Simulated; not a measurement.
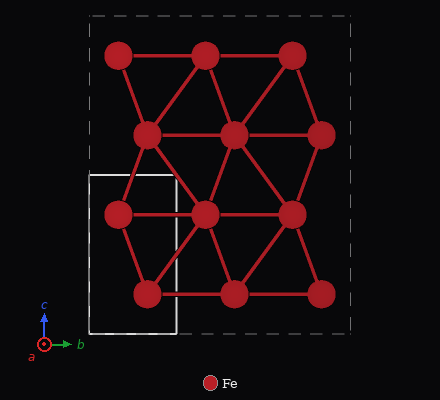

Fe (P6_3/mmc, No. 194): the input geometry of a calculation; the starting structure was generated, so it need not be a known form of this composition.

```yaml
crystal:
  lattice:
    - [2.47398, 0.00000, 0.00000]
    - [-1.23699, 2.14253, 0.00000]
    - [0.00000, 0.00000, 3.91256]
  atoms:
    - { symbol: Fe, position: [0.33333, 0.66667, 0.25000] }
    - { symbol: Fe, position: [0.66667, 0.33333, 0.75000] }
```

Q: What will a HAADF-like image along [100] show? Simulation: incoherent imaging, intensity Z^1.8 per atom, probe width 1.30 Å, thin sample. The probe carries 25 % of its weight in a tail 2.5 times as wide. The display is stretched by a gamma of 0.65; percentages refer to the linear signal. Shot noise was added.

A: The columns repeat on a rectangular net of 2.14 × 3.91 Å (plane group p2mg). All columns are alike (Fe). The shortest distance between visible columns is 2.08 Å in projection. Along the beam the structure repeats every 2.47 Å (by the cell; the image doesn't show it).

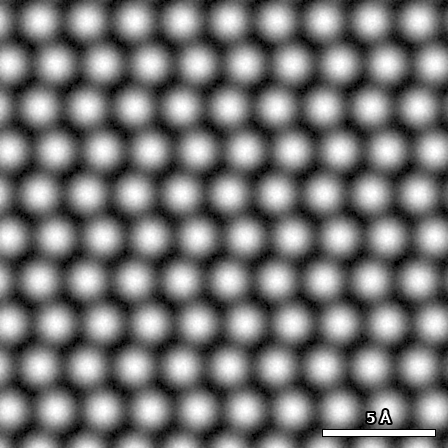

The simulated image.

Cost: the calculation behind this (2 atoms in its input) took 5.2 s of wall time on 2 threads of Arm Neoverse V1. The host was shared with other jobs. The program was a development build.
